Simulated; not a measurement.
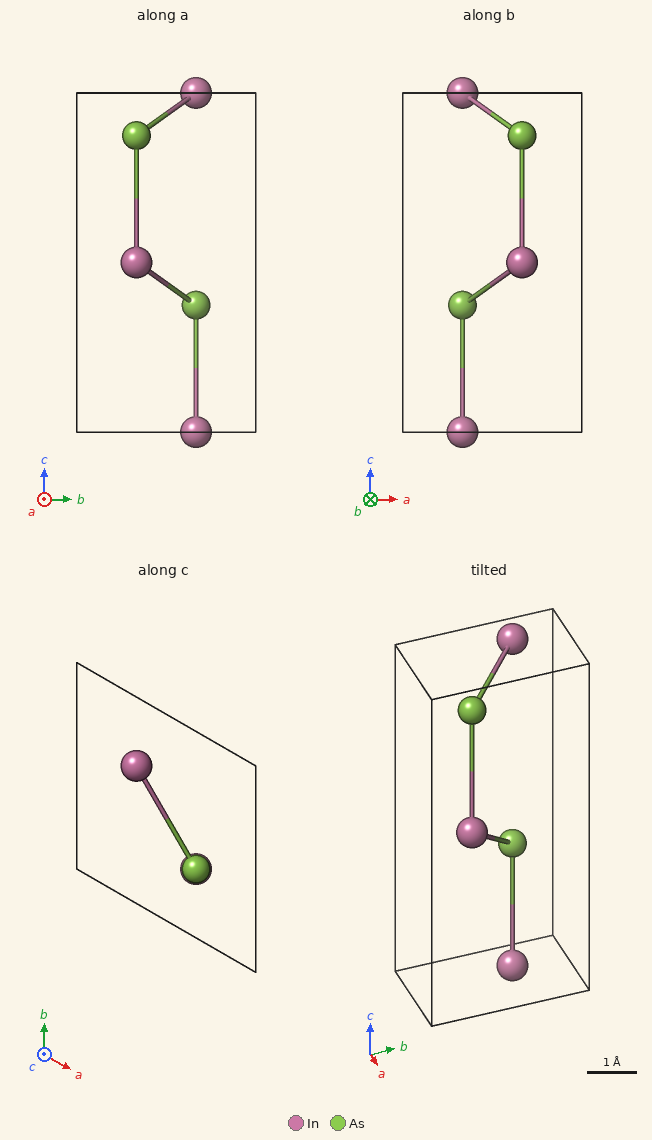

Shown here is a ball-and-stick view of the crystal, taken along the a axis, along the b axis, along the c axis and slightly off an axis. The edges of the conventional unit cell are marked.

Lattice parameters: a = 4.2531 Å, b = 4.2531 Å, c = 6.9876 Å, α = 90.000°, β = 90.000°, γ = 120.000°.

Transcribe the picture into a CIF in P1 with every atom of the cell.

```cif
data_structure
_symmetry_space_group_name_H-M 'P 1'
_symmetry_Int_Tables_number 1
_cell_length_a 4.2531
_cell_length_b 4.2531
_cell_length_c 6.9876
_cell_angle_alpha 90.000
_cell_angle_beta 90.000
_cell_angle_gamma 120.000
_cell_volume 109.46
loop_
_atom_site_label
_atom_site_type_symbol
_atom_site_fract_x
_atom_site_fract_y
_atom_site_fract_z
_atom_site_occupancy
In1 In 0.3333 0.6667 0.0004 1
In2 In 0.6667 0.3333 0.5004 1
As1 As 0.3333 0.6667 0.3746 1
As2 As 0.6667 0.3333 0.8746 1
```

Starting structure: a structure type filled with these elements by a generator (whether the compound takes this form wasn't checked). Cell shown after relaxation with DFT, LDA, plane waves, PAW.

Run time: the LDA relaxation behind this (4 atoms in its input) took 20 s of wall time on 2 threads of Arm Neoverse V1, with a peak memory of 0.38 GiB. Launch command: `dft run input.yaml --threads 2 --pin off --max-ram 2211MiB --backend cpu --events-out ev --progress --plain --runs-dir out`. The host was shared with other jobs. The program was a development build.
